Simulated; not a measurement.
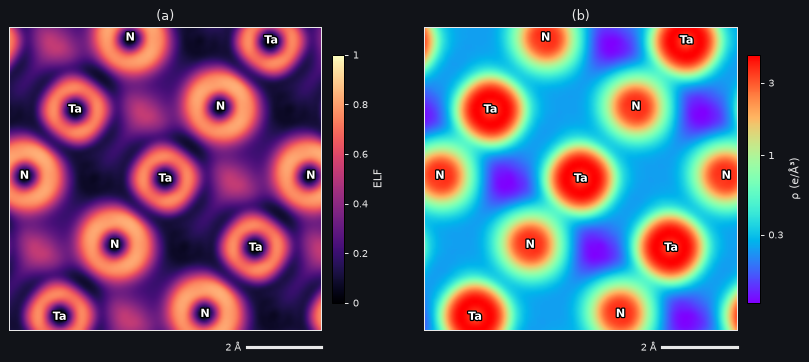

Figure 1: TaN. (a) ELF; (b) valence pseudo-density on the (001) plane of the calculation cell.

Space group P4/nmm; a generated structure, not necessarily the stable one.

Theory: DFT PBE, scalar-relativistic, plane waves, PAW.

In a PAW calculation such maps are meaningful between the atoms, not at the nuclei.

Input

```
crystal:
  lattice:
    - [-4.4, 4.4, 4.4]
    - [4.4, -4.4, 4.4]
    - [4.4, 4.4, -4.4]
  atoms:
    - { symbol: Ta, position: [-0.00014084, 0.00430225, -0.01298044] }
    - { symbol: Ta, position: [0.00667668, 0.24904025, 0.75553523] }
    - { symbol: Ta, position: [-0.00604716, 0.49144567, 0.49303803] }
    - { symbol: Ta, position: [-0.00460356, 0.74800935, 0.24749563] }
    - { symbol: Ta, position: [0.25577644, 0.00187829, 0.7350994] }
    - { symbol: Ta, position: [0.24511295, 0.24772336, 0.48823641] }
    - { symbol: Ta, position: [0.23866446, 0.5081733, 0.24968124] }
    - { symbol: Ta, position: [0.24300391, 0.75070141, -0.0163164] }
    - { symbol: Ta, position: [0.49535771, -0.00528924, 0.50032726] }
    - { symbol: Ta, position: [0.49534863, 0.25212646, 0.24942377] }
    - { symbol: Ta, position: [0.50081429, 0.50154958, -0.01584793] }
    - { symbol: Ta, position: [0.50175834, 0.74631208, 0.7485312] }
    - { symbol: Ta, position: [0.75083265, 0.00128821, 0.24352882] }
    - { symbol: Ta, position: [0.74911894, 0.24809332, -0.00309076] }
    - { symbol: Ta, position: [0.75724849, 0.51063029, 0.7626615] }
    - { symbol: Ta, position: [0.74705155, 0.75263154, 0.48673495] }
    - { symbol: "N", position: [-0.00914676, -0.02031203, 0.49356218] }
    - { symbol: "N", position: [-0.00821185, 0.22998689, 0.23404678] }
    - { symbol: "N", position: [0.00963432, 0.4954477, 0.0164237] }
    - { symbol: "N", position: [0.00476194, 0.74910729, 0.74714632] }
    - { symbol: "N", position: [0.25338545, 0.00358675, 0.24739316] }
    - { symbol: "N", position: [0.24241234, 0.25300495, -0.00350296] }
    - { symbol: "N", position: [0.24458196, 0.50201222, 0.74305092] }
    - { symbol: "N", position: [0.2579419, 0.74546447, 0.50077802] }
    - { symbol: "N", position: [0.49516156, -0.0001998, -0.00342083] }
    - { symbol: "N", position: [0.49475977, 0.23885291, 0.72866486] }
    - { symbol: "N", position: [0.49386713, 0.47358184, 0.49125937] }
    - { symbol: "N", position: [0.49954655, 0.76047088, 0.24939483] }
    - { symbol: "N", position: [0.7480385, 0.00940977, 0.74041443] }
    - { symbol: "N", position: [0.74768372, 0.25796221, 0.50938115] }
    - { symbol: "N", position: [0.7508416, 0.50640036, 0.24226123] }
    - { symbol: "N", position: [0.74424214, 0.74088962, -0.00405056] }
scf:
  occupations: { method: gaussian, width: 0.1 }
output:
  forces: true
  stress: true
  eigenvalues: true
  write_density: true
  write_potential: true
  elf: true
  volumetric_format: npy
hamiltonian:
  xc: pbe
relax:
  f_tol: 0.01
  max_steps: 60
  cell: { stress_tol: 0.05 }
kpoints:
  mp_grid: { grid: [6, 6, 6] }
```

Command:

```sh
dft run input.yaml --threads 8 --pin off --max-ram 14336MiB --backend cpu --events-out ev --progress --plain --runs-dir out
```

The fields are those of the run's last geometry, not of the input's.

Question: Describe what can be read from this map.

Answer:
- The plane passes through Ta and N nuclei.
- Ta–N (2.24 Å): ρ is about 0.53 e/Å³ halfway; the ELF peaks at about 0.85 in the valence shell of N, 0.7 Å from its nucleus, and is about 0.20 at the midpoint; no shared electron pair shows on this line.
- Ta–N (2.43 Å): ρ at the midpoint is about 0.34 e/Å³; the ELF peaks at about 0.75 in the valence shell of N, 0.6 Å from its nucleus, and is about 0.10 at the midpoint; no shared electron pair shows on this line.
- Ta–Ta (3.05 Å): ρ at the midpoint is about 0.24 e/Å³; the ELF is about 0.20 at the midpoint: no shared electron pair shows on this line.
- Between the atoms the lowest density in this plane is 0.11 e/Å³.
- The features right at Ta lie inside the PAW spheres, where the map follows smoothed inner orbitals and isn't to be read closely.

Timing: a run of the PBE cell relaxation behind this (32 atoms in its input) needed 2.8 h on 8 threads of Arm Neoverse N1, with a peak memory of 6.4 GiB. The host was shared, so the time is rough. The program was a development build.
